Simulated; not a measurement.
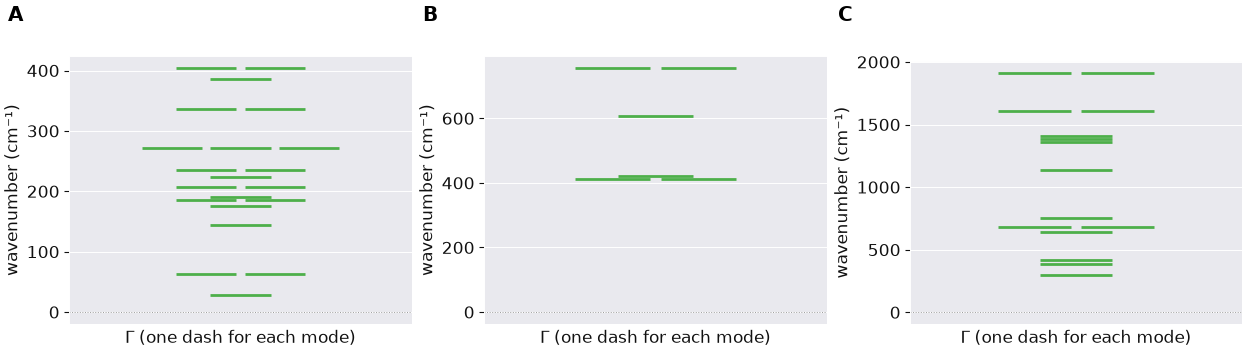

Each panel shows the zone-centre optical phonon frequencies (the three acoustic modes are left out) for one of these solids: BeH₂, P1 (No. 1), 9.4 Å³/atom; Li₃Pb, R-3c (No. 167), 19.1 Å³/atom; ScB₂, P6/mmm (No. 191), 10.1 Å³/atom.

Computed with an electronic-structure code: harmonic phonon frequencies at the zone centre with atoms at rest in the given cell, without the long-range term of polar modes, the three translations left out, imaginary frequencies are negative; plane waves with PAW datasets, Γ-centred k mesh. Level: PBE, no spin polarisation.

### Which panel belongs to which solid?

A is Li₃Pb (modes from 28.0 to 404.5 cm⁻¹); B is ScB₂ (modes from 411.4 to 756.4 cm⁻¹); C is BeH₂ (modes from 294.3 to 1926.3 cm⁻¹).

For Li₃Pb, limits of the calculation: metal sensitive to the k mesh.

For ScB₂, limits of the calculation: metal sensitive to the k mesh.

Run times: 3 timed runs behind this (PBE phonon) took 62 s to 9.1 min of wall time each, on one thread of various Arm Neoverse and Intel Xeon processors. The hosts were shared, and the program was a development build.
